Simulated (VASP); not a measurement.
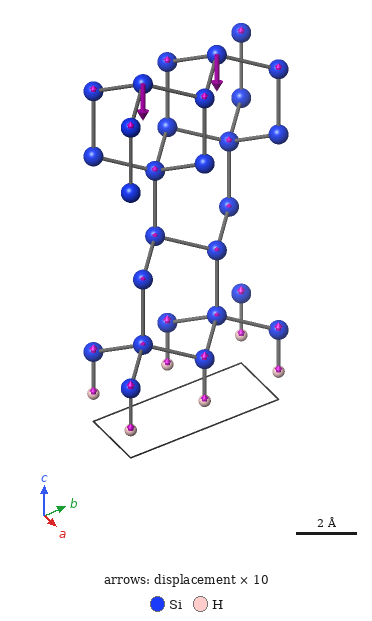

A relaxation of a slab of composition Si$_{8}$H. The starting structure is drawn; purple arrows show the displacements, magnified 10 times.

The picture is a ball-and-stick view of the 1 × 2 repeat of the cell, outlined in the plane, without the vacuum, seen from a free direction.

The run lets the atoms move in a fixed cell.

These are results of VASP 6.6.1, Kohn-Sham DFT of a periodic cell, PBE with D3(BJ), VASP PAW PBE potentials, recommended, not measurements.

Input
```
SYSTEM = Si8H
ALGO = Normal
DIPOL = 0.5 0.5 0.501
EDIFF = 1E-6
EDIFFG = -0.02
ENCUT = 520
GGA = PE
IBRION = 2
IDIPOL = 3
ISIF = 2
ISMEAR = 0
IVDW = 12
KPAR = 2
LASPH = .True.
LCHARG = .False.
LDIPOL = .True.
LREAL = .False.
LWAVE = .False.
NELM = 120
NSW = 90
PREC = Accurate
SIGMA = 0.05
```

Run as
```bash
cat potpaw_PBE.64/Si/POTCAR potpaw_PBE.64/H/POTCAR > POTCAR
mpirun -np 2 vasp_std > vasp.out
```

Atoms of which element are displaced furthest, and by how much?

Answer. Silicon: up to 0.13 Å, against 0.02 Å for hydrogen.

What did the optimiser do to the structure, and how much energy did it gain?

Answer. After 17 geometry steps the energy has fallen by 55.5 meV per cell of the calculation. The largest force component goes from 0.75 to 0.0084 eV/Å. The atom that moves furthest relative to the layer's centre is a Si atom (0.13 Å along the normal (−c)). By element the largest moves are Si 0.13 Å, H 0.02 Å. The cell stays as it was. Some distances before and after: Si–Si 2.347 → 2.300 Å, Si–Si 2.347 → 2.366 Å, Si–Si 2.347 → 2.342 Å. Among the angles between lasting bonds that change: Si–Si–Si 109.5° → 105.8°, Si–Si–Si 109.5° → 112.8°.

The PBE+D3(BJ) relaxation behind this (9 atoms in its input) took 13 min on 2 MPI ranks of Intel Xeon Platinum 8488C (Sapphire Rapids). The host was shared, so the time is rough.
